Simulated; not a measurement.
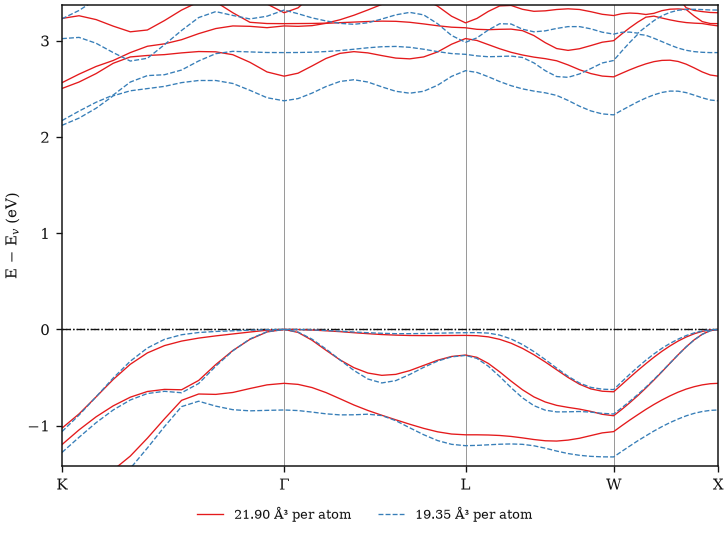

Band structures of MnS, space group F-43m, 4 atoms in the cell, in two conditions, on a common k axis. Each is counted from its own valence-band top. Method: DFT with r2SCAN, PAW plane waves, spin-polarised.

**What does the change do to the gap?**

At 21.90 Å³ per atom the gap along the path is 2.50 eV, indirect; at 19.35 Å³ per atom the gap along the path is 2.12 eV, indirect. The change is −0.38 eV from the first to the second. Off the path, the k mesh narrows the gap at 21.90 Å³ per atom to 2.24 eV. Off the path, the k mesh narrows the gap at 19.35 Å³ per atom to 1.72 eV.

The structure was built from a prototype or by substitution, so it need not be a known phase.

Timing: of two timed runs behind this (inputs of 4 atoms), the shorter took 72 s of wall time and the longer 92 s, on one thread (processor not recorded). The program was a development build.
